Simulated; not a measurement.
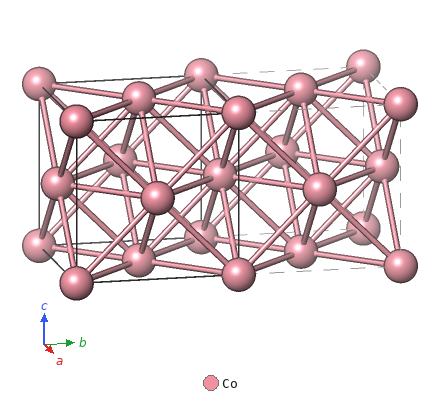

Co (Fm-3m, No. 225): the geometry relaxed with DFT, RPBE, plane waves (420 eV) with PAW, scalar-relativistic; the starting structure was generated, so it need not be a known form of this composition.

```
Co
1.0
     3.48556    0.00000    0.00000
     0.00000    3.48556    0.00000
     0.00000    0.00000    3.48556
Co
4
Direct
  0.00000 0.00000 0.00000
  0.00000 0.50000 0.50000
  0.50000 0.00000 0.50000
  0.50000 0.50000 0.00000
```

What will a dark-field STEM-like image along [210] show? The image is simulated as a sum over atoms of Z^1.7, blurred by a 0.55 Å probe (no channelling). The probe carries 25 % of its weight in a tail 2.5 times as wide.

Answer. The columns repeat on a rectangular net of 0.78 × 1.74 Å (plane group p2mm). All columns are alike (Co). The shortest distance between visible columns is 0.78 Å in projection. Along the beam the structure repeats every 7.79 Å (by the cell; the image doesn't show it).

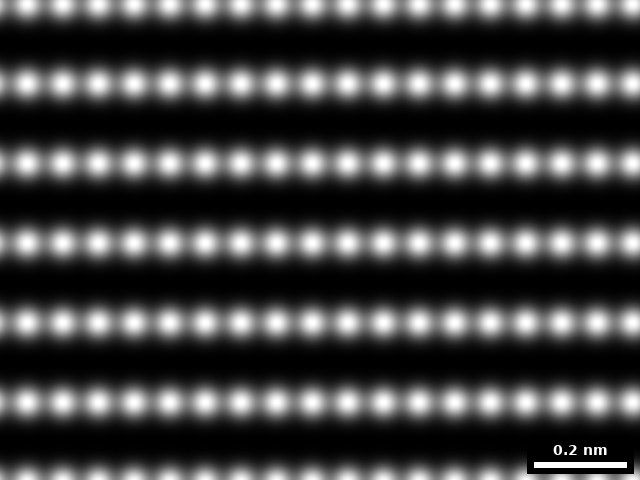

The simulated image.

Time and hardware: the RPBE relaxation behind this took 3.2 s (wall time) on 2 threads of Intel Xeon Platinum 8488C (Sapphire Rapids). Command: `dft run input.yaml --threads 2 --pin off --max-ram 5120MiB --backend cpu --events-out ev --progress --plain --runs-dir out`. The host was shared, and the program was a development build.
